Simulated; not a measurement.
Geometry relaxation, with input and output: PbO$_{2}$

The run: geometry relaxation of PbO$_{2}$ (6 atoms in the cell). Method and program: DFT, PBE, plane waves, PAW, no spin polarisation.

The structure was built on a prototype by a generator; it need not be a known phase. The run did not end well. Figures and captions count atoms from 1; the log counts them from 0 in places.

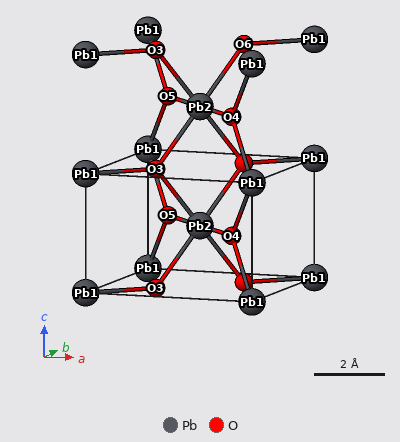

Figure 1. The starting structure (ball-and-stick view of the cell of the calculation, repeated 1 × 1 × 2, seen slightly off an axis; atoms are numbered from 1 in the order of the input). Near neighbours in the crystal (not all of them lie inside the picture): Pb has 6 O at 2.21 Å; O has 3 Pb at 2.21 Å.

The input:
```yaml
crystal:
  lattice:
    - [5.0822739643, 0.0, 0.0]
    - [0.0, 5.0822739643, 0.0]
    - [0.0, 0.0, 3.4417014556]
  atoms:
    - { symbol: Pb, position: [0.0, 0.0, 0.0] }
    - { symbol: Pb, position: [0.5, 0.5, 0.5] }
    - { symbol: O, position: [0.3080387213, 0.3080387213, 0.0] }
    - { symbol: O, position: [0.8080387213, 0.1919612787, 0.5] }
    - { symbol: O, position: [0.1919612787, 0.8080387213, 0.5] }
    - { symbol: O, position: [0.6919612787, 0.6919612787, 0.0] }
basis:
  ecutwfc: 420
kpoints:
  mp_grid: { grid: [8, 8, 10] }
hamiltonian:
  xc: pbe
scf:
  occupations: { method: gaussian, width: 0.1 }
  max_iter: 5
output:
  forces: true
  eigenvalues: true
  stress: true
relax:
  adjacent_minimum: "off"
  f_tol: 0.005
  max_steps: 80
  cell: { stress_tol: 0.05 }
```

Command:
```bash
dft run input.yaml --threads 2 --pin off --max-ram 5632MiB --backend cpu --events-out ev --progress --plain --runs-dir out
```

Log:
```
The last accepted step is kept in [file] (removed where the run ends without a failure and the disk answers)
Engine: dft, aarch64-unknown-linux-gnu
Pseudopotentials: kind: paw
Pseudopotential: Pb, paw, valence charge 14, recommended cutoff 420 eV (normal), Pb.paw
Pseudopotential: O, paw, valence charge 6, recommended cutoff 420 eV (normal), O.paw
Functional definition: PBE
  parameter kappa = 0.804
  parameter beta = 0.06672455060314922
  exchange = pbe_x(kappa = kappa, mu = beta*pi^2/3)
  correlation = pbe_c(beta = beta)
Crystal: 6 atoms, lattice volume = 88.897 Å³
Basis set: ecut = 420 eV, 1747 PW (Γ), exchange–correlation on 72×72×48 points (8 copies of the dense FFT grid, shifted against one another)
Bands: 32, of which v1, the nominal top of the filled ones, is band 26 counted from 1 (25 counted from 0)
Symmetry: 16 space group operations
Space group: P42/mnm (ITA 136), of the structure as read, at distance tolerance 4.5e-5 Å
k-points: 90 of 640
Non-local potential: Pb, projectors of the file, l = 0: 2, l = 1: 2, l = 2: 2, l = 3: 2
Non-local potential: O, projectors of the file, l = 0: 2, l = 1: 2, l = 2: 1
PAW form: soft (Blöchl's): semilocal exchange-correlation on the pseudo side does not see the compensation charge
PAW one-centre angular grid: Pb, 590 points (default); XC on 64 Gauss nodes
PAW one-centre angular grid: O, 110 points (default); XC on 64 Gauss nodes
Initial density: superposition of atomic densities (neutral atoms: chi_scale 0, normalization atom), corrected by the library's trained network
Initial wavefunctions: pseudopotential atomic-orbital guess
Functional: x = pbe(κ = 0.804, μ = 0.2195149727645171), c = pbe(β = 0.06672455060314922)
SCF iter   1: F=—  HF=-26077.458337 eV  |F-HF|=—  |Δ(HF+E_count)|=         —  Δρ=3.66e-3  dr2=8.97e-3  ethr=1.77e-3  ⟨swp⟩=6.2  Hψ=12768  notcnv=0  defer=3
preconditioner: auto → Kerker (q_TF=auto, 2.495 Å⁻¹)  [metal: Δε(μ)=0.021 eV  Ē_g=15.936 eV  σ=0.100 eV  W_gap=0.12  n_scr=22 (ndim 8)  ℏωp=28.4 eV  f_vac=0.069  D(μ)=0.59/eV (n_scr^D=0)]
SCF iter   2: F=—  HF=-26077.458959 eV  |F-HF|=—  |Δ(HF+E_count)|=   6.22e-4  Δρ=1.51e-3  dr2=1.28e-3  ethr=1.73e-5  ⟨swp⟩=2.1  Hψ=5888  notcnv=0  defer=4
SCF iter   3: F=—  HF=-26077.459340 eV  |F-HF|=—  |Δ(HF+E_count)|=   3.81e-4  Δρ=7.19e-4  dr2=5.30e-4  ethr=2.46e-6  ⟨swp⟩=6.2  Hψ=16060  notcnv=0
SCF iter   4: F=—  HF=-26077.459565 eV  |F-HF|=—  |Δ(HF+E_count)|=   2.24e-4  Δρ=2.06e-4  dr2=5.76e-5  ethr=1.02e-6  ⟨swp⟩=4.3  Hψ=14357  notcnv=0
SCF iter   5: F=—  HF=-26077.459374 eV  |F-HF|=—  |Δ(HF+E_count)|=   1.91e-4  Δρ=5.30e-5  dr2=4.40e-6  ethr=1.11e-7  ⟨swp⟩=3.5  Hψ=9102  notcnv=0
```

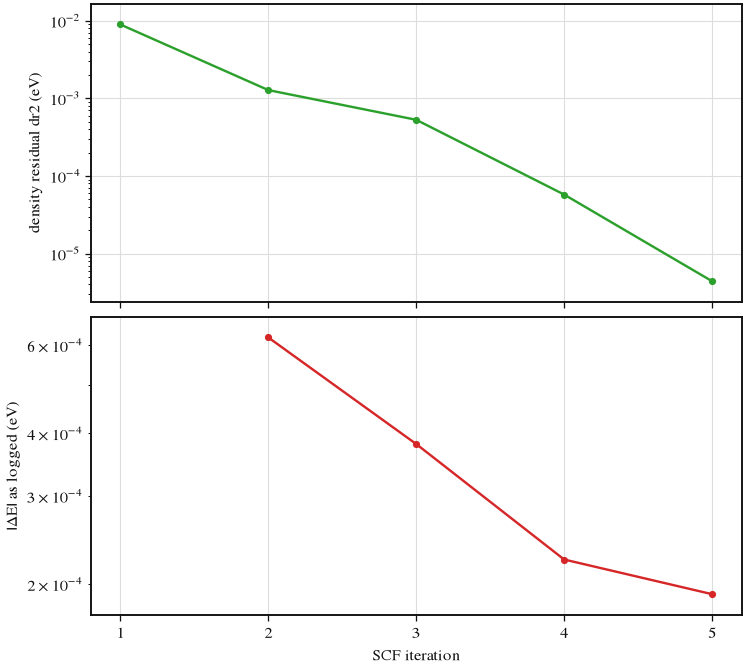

Figure 2. Convergence of the self-consistent field: density residual dr2 and size of the energy change against the SCF iteration. The residual is still falling at the last step (down to 4 × 10⁻⁶), so the run was stopped before it got there.

```
Error: did not converge after 5 iterations: dr2 = 4.40e-6 (threshold 1.00e-7), under the density mixer `msr1`, which `scf.mixing.algorithm: auto` chose by the deck's other keys (type `scf.mixing.algorithm: msr1` to keep it); raise `scf.max_iter`, which need not help a stalled SCF, or adjust the mixing (`scf.mixing`) or, under a smearing, its width (`scf.occupations.width`, in either direction: another width is another result); this SCF holds its density and magnetisation to the symmetry operations that it keeps, and cannot end on a state that breaks one of them: if the state sought breaks one, re-run with `crystal.symmetry.detect: false`, without `crystal.symmetry.time_reversal: true`, on a non-collinear deck whose state breaks time reversal, with `crystal.symmetry.time_reversal: false` beside it (there exact exchange or a DFT+U term alone can polarise the run; a magnetic state wants starting moments), where the deck allows it (that run may end on another state, and need not converge either); this run sums exchange and correlation on more points than the dense box has (`basis.xc_grid`), where a deck that converges on the dense box may not converge: try another level (where the key is left out runs that use forces, runs that use the stress, dielectric runs by a finite field, finite-displacement phonons, runs of phonons.displacement_patterns under a GGA or a meta-GGA, phonons by method: dfpt, dielectric runs by the response, runs on support functions, runs on PAW files under a meta-GGA or a hybrid on one, runs at kind: all_electron or under a hybrid on a GGA, runs under a text's formulas of a gradient, and runs on PAW files that evaluate rPW86 or Becke's exchange or LYP's correlation can take a finer level, which can go by the root key accuracy; a number is taken as typed), or, where it is served, `1`, the dense box, on which forces and the stress change with where the atoms sit on the grid; a lower level also moves a field's Born charges, by the response (dielectric, § Limitations, in the input reference) or by a finite field; under a meta-GGA, try another mixer (`scf.mixing.algorithm: anderson` or `broyden`); mind that the stability of the state on which such a run converges can go unchecked at the default of `scf.lower_state_search`; see `basis.xc_grid`, Limitations — the other mixer that `auto` picks from is left to try (`scf.mixing.algorithm: broyden`); it can need more iterations, either can converge an SCF that the other leaves open, and the two can end on different states; the input reference at `scf.mixing.algorithm` says more, and from which start to try it
```

What the run reported:

| quantity | value |
| --- | --- |
| outcome | not converged |
| space group (tolerance 0.01 Å) | P4₂/mnm (136) |
| hardware | 2 threads of Arm Neoverse N1, 24 GiB of memory available, shared host |
| wall time | 12 s (CPU time 24 s) |
| peak memory | 0.45 GiB |

What went wrong:

This input holds a deliberate fault: too few SCF iterations. The cap is below what the field needs. The run did not converge: “did not converge after 5 iterations: dr2 = 4.40e-6 (threshold 1.00e-7), under the density mixer `msr1`, which `scf.mixing.algorithm: auto` chose by the deck's other keys (type `scf.mixing.algorithm: msr1` to keep it) …” Its last values aren't those of a finished run.
